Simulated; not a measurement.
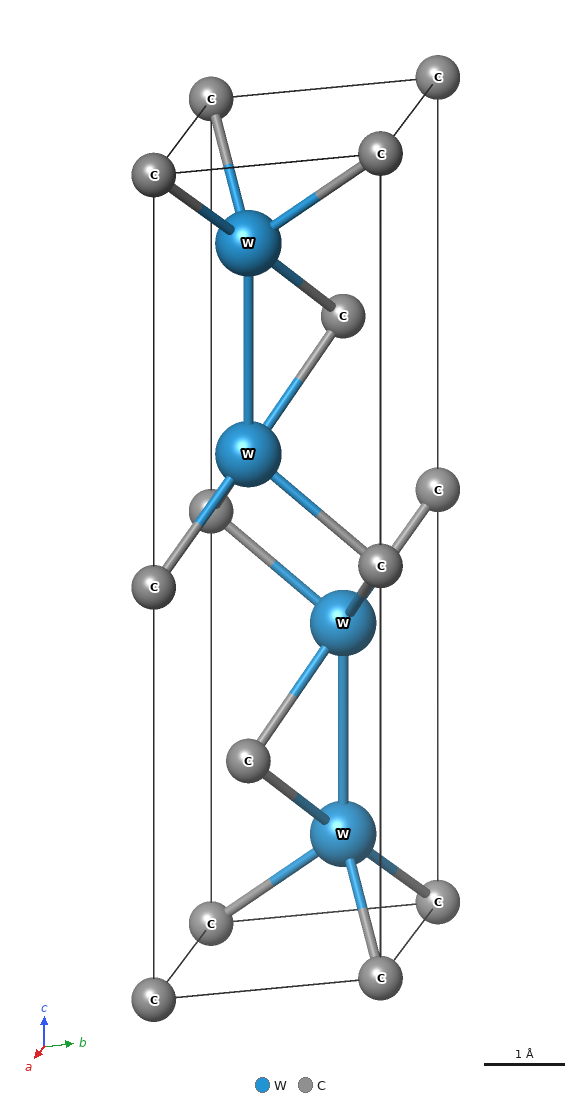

The figure gives a ball-and-stick picture of the atoms, viewed slightly off an axis. Thin lines show the conventional unit cell, with boundary atoms drawn in all their periodic places. Cell: a = 2.98 Å, b = 2.98 Å, c = 11.03 Å, α = 90.00°, β = 90.00°, γ = 120.00°.

The structure was taken from a structure type filled with these elements by a generator (whether the compound takes this form wasn't checked). Earlier steps of the study may have refined or changed the cell and positions. A calculation with the program used it as input.

Question: Give a description of the structure.

Answer: The stoichiometry is WC. Its lattice is primitive hexagonal, its space group P6_3/mmc (No. 194). The cell holds 8 atoms (4 W, 4 C), Z = 4. Taking every contact within bonding distance, one finds W 13 and C 6. Some metal-metal contacts may not be counted.

Level of theory and settings: DFT PBE, scalar-relativistic, plane waves, PAW, a cutoff energy of 420 eV, a 12×12×4 mesh of k-points, Gaussian smearing of 0.1 eV, no spin polarisation.

Question: Does it come out as a metal, or with a gap?

Answer: No gap: in this calculation bands cross the Fermi level.

Question: Predict the Bader charges.

Answer: W +1.54 e; C -1.61 to -1.47 e.

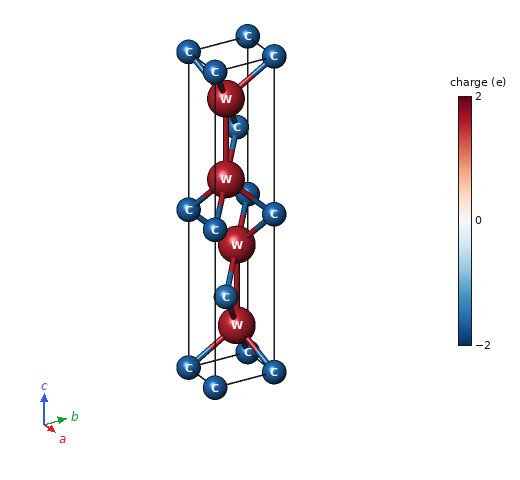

The atoms coloured by those charges. The run's cell of 8 atoms is drawn.

Question: Are forces and stress small enough to call this relaxed?

Answer: Yes. All forces vanish to within 0.01 eV/Å. The pressure is 0.0 GPa, close to zero.

Timing: the PBE single point behind this (8 atoms in its input) took 5.3 min (wall time) on one thread of Intel Xeon at 2.5 GHz (Skylake/Cascade Lake), with a peak memory of 0.61 GiB. Command: `dft run input.yaml --threads 1 --pin off --max-ram 2560MiB --backend cpu --events-out ev --progress --plain --runs-dir out`. The host was shared, so the time is rough. The program was a development build.
